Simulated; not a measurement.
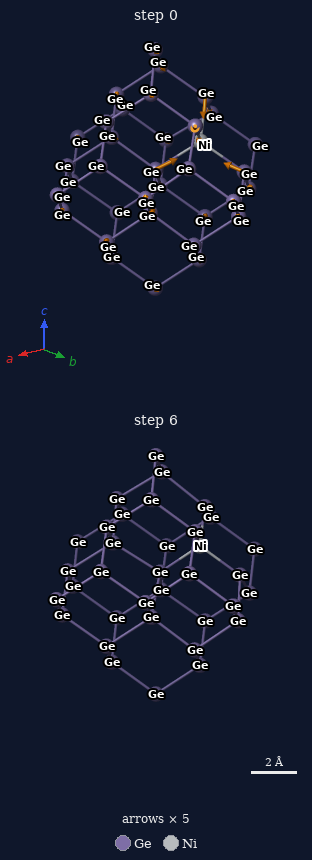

The structure of a defect cell of composition Ge63Ni (cell charge +1) before (top) and after (bottom) a relaxation, at one scale. The orange arrows give the displacements, magnified 5 times.

The picture is a ball-and-stick view of the atoms within 5.8 Å of the atom that moves most (axes of the cell of the calculation (origin shifted)), seen from a free direction.

Level of theory: DFT, PBEsol, PAW, plane waves. Set-up: plane-wave cutoff 420 eV; k-point mesh 1 × 1 × 1; mesh shifted by (0.25, 0.25, 0.25); collinear spin; atoms relaxed in a fixed cell; force threshold 0.03 eV/Å; at most 80 steps.

### What changed between the two?

The largest move is that of a Ge atom, 0.23 Å along [−2 1 1]. Largest moves by element: Ge 0.23 Å, Ni 0.07 Å. The cell stays as it was. Near-neighbour distances that change, for instance: Ge–Ni 2.466 → 2.243 Å, Ge–Ni 2.481 → 2.274 Å, Ge–Ni 2.416 → 2.275 Å, Ge–Ge 2.401 → 2.468 Å. Among the angles between lasting bonds that change: Ge–Ge–Ni 109.7° → 118.1°, Ge–Ge–Ge 109.6° → 103.7°, Ge–Ge–Ge 108.3° → 113.1°. After 6 geometry steps the energy has fallen by 0.900 eV per cell of the calculation. Largest force component: 1.1 eV/Å at the start, 0.014 eV/Å at the end.

Limits of the set-up: the cell is charged, on a uniform background, and energies carry no finite-size correction.

Timing: the PBEsol relaxation behind this (64 atoms in its input) took 27 s (wall time) on one NVIDIA GB300 GPU, with 8 threads of Arm Neoverse V2. Command: `dft run in.yaml --threads 8 --pin off --max-ram 118750MiB --runs-dir r --events-out ev --progress --plain --backend cuda --devices 0,`. The host was shared with other jobs. The program was a development build.
